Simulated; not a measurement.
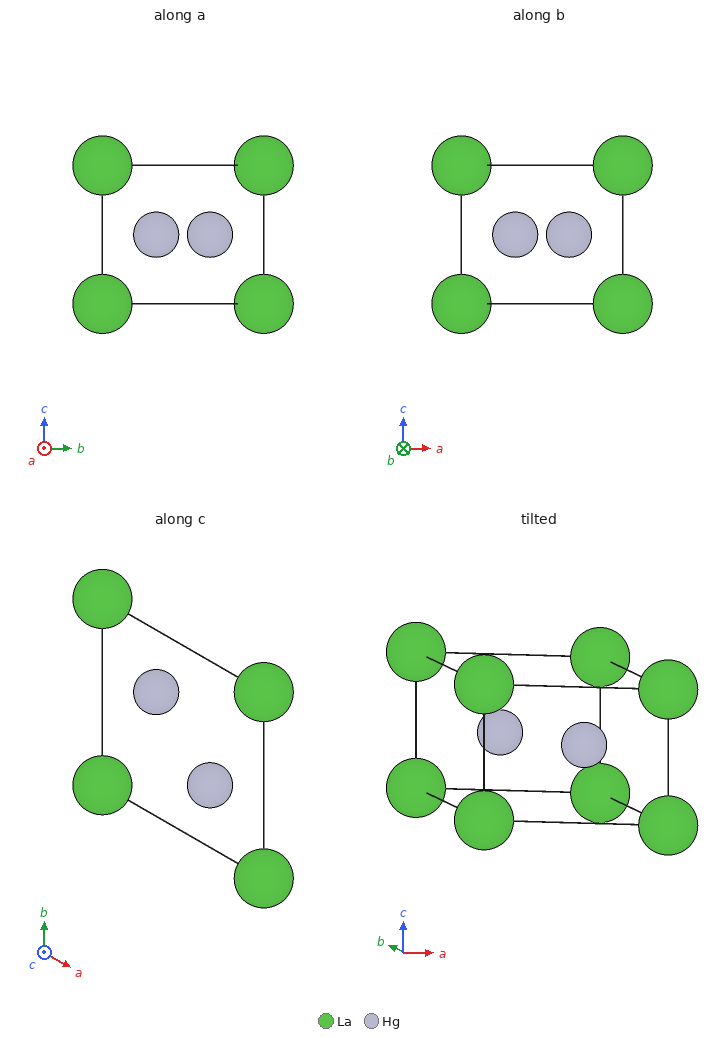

Shown here is a spheres-only view of the crystal, taken along the a axis, along the b axis, along the c axis and slightly off an axis. The lines enclose the conventional unit cell; boundary atoms appear with their images.

Lattice parameters: a = 5.1201 Å, b = 5.1201 Å, c = 3.8057 Å, α = 90.000°, β = 90.000°, γ = 120.000°.

Convert the drawing into a CIF in P1 with every atom of the cell.

Answer.
```cif
data_structure
_symmetry_space_group_name_H-M 'P 1'
_symmetry_Int_Tables_number 1
_cell_length_a 5.1201
_cell_length_b 5.1201
_cell_length_c 3.8057
_cell_angle_alpha 90.000
_cell_angle_beta 90.000
_cell_angle_gamma 120.000
_cell_volume 86.40
loop_
_atom_site_label
_atom_site_type_symbol
_atom_site_fract_x
_atom_site_fract_y
_atom_site_fract_z
_atom_site_occupancy
La1 La 0.0000 0.0000 0.0000 1
Hg1 Hg 0.3333 0.6667 0.5000 1
Hg2 Hg 0.6667 0.3333 0.5000 1
```

The structure was taken from a structure type known for this compound. It was relaxed at fixed volume with DFT PBE, scalar-relativistic, plane waves, PAW.

Time and hardware: the PBE fixed-volume relaxation behind this (3 atoms in its input) needed 34 s (wall time) on 2 threads of Arm Neoverse N1, with a peak memory of 0.47 GiB. The host was shared, and the program was a development build.
